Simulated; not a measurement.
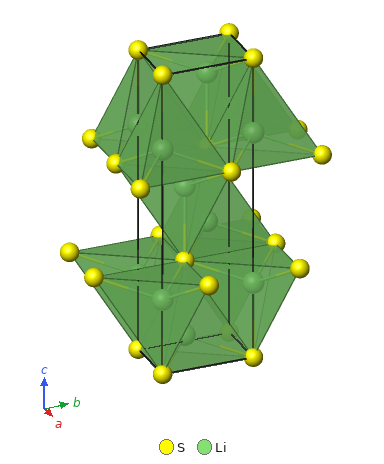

Polyhedral drawing of the structure, looking slightly off an axis. The wireframe shows the conventional unit cell. Some neighbours outside the box are added.

Li2S, space group R-3m (No. 166), a = 3.943 Å, b = 3.943 Å, c = 9.939 Å, α = 90.00°, β = 90.00°, γ = 120.00°. The initial geometry was a structure type filled with these elements by a generator (whether the compound takes this form wasn't checked). The cell was then strained or its atoms displaced on purpose. The program was used for an electronic-structure calculation on it.

This one geometry was computed with an electronic-structure code (DFT, plane waves, PAW) at three levels of theory: PBE, HSE06 and r2SCAN. It was relaxed with r2SCAN and then strained.

Question: How does the band gap change with the level of theory?

Answer: PBE: a gap of 3.32 eV, indirect; r2SCAN: a gap of 3.81 eV, indirect; HSE06: a gap of 4.27 eV, indirect.

Question: Collect the results in a table.

Answer:
| level | cutoff (eV) | k-mesh of the run's cell | gap (eV) | pressure (GPa) |
| --- | --- | --- | --- | --- |
| PBE | 420 | 8×8×8 | 3.32 | 1.8 |
| HSE06 | 420 | 6×6×6 | 4.27 | 1.0 |
| r2SCAN | 500 | 8×8×8 | 3.81 | 1.5 |

Gaps are taken on the k-mesh, the band path or extra points of each run.

Wall times with 3 atoms in the input: PBE single point, 1.8 s; r2SCAN single point, 3.4 s; HSE06 single point, 55 s. They ran on 2 threads (processor not recorded). This isn't a like-for-like benchmark. The program was a development build.
